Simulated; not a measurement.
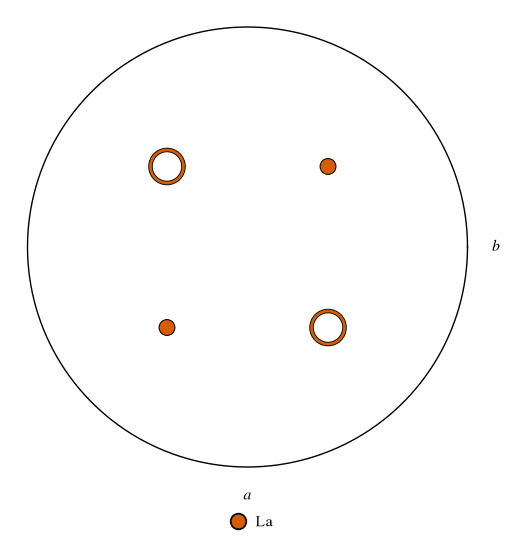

Directions from one lanthanum atom at (3/4, 3/4, 3/4) to its bonded neighbours, in stereographic projection down c (filled: above the plane of the page or in it, open: below). Crystal: La, the end point of a relaxation with DFT, PBE, plane waves (420 eV) with PAW, scalar-relativistic; the starting structure was generated, so it need not be a known form of this composition. All values are computed from the atomic coordinates in the standard setting (tolerance 0.002 Å).

Neighbours are counted up to 3.24 Å for La.

```cif
data_structure
_symmetry_space_group_name_H-M 'P 1'
_symmetry_Int_Tables_number 1
_cell_length_a 6.6786
_cell_length_b 6.6786
_cell_length_c 6.6786
_cell_angle_alpha 90.000
_cell_angle_beta 90.000
_cell_angle_gamma 90.000
_cell_volume 297.89
loop_
_atom_site_label
_atom_site_type_symbol
_atom_site_fract_x
_atom_site_fract_y
_atom_site_fract_z
_atom_site_occupancy
La1 La 0.75000 0.75000 0.75000 1
La2 La 0.00000 0.50000 0.00000 1
La3 La 0.75000 0.25000 0.25000 1
La4 La 0.00000 0.00000 0.50000 1
La5 La 0.25000 0.75000 0.25000 1
La6 La 0.50000 0.50000 0.50000 1
La7 La 0.25000 0.25000 0.75000 1
La8 La 0.50000 0.00000 0.00000 1
```

**How many neighbours are there, and at what angles?**

4: 4 La at 2.89 Å. Angles between bonds: 109° (6×).

**What is the site's symmetry in the crystal?**

Point group -43m (Td), order 24: three −4 axes, four threefold axes, six mirror planes. In Fd-3m (No. 227, origin choice 1) this is Wyckoff position 8b.

Run time: a run of the PBE relaxation behind this (2 atoms in its input) needed 21 s of wall time on 2 threads of Arm Neoverse V1, with a peak memory of 0.41 GiB. Command: `dft run input.yaml --threads 2 --pin off --max-ram 6144MiB --backend cpu --events-out ev --progress --plain --runs-dir out`. The host was shared, so the time is rough. The program was a development build.
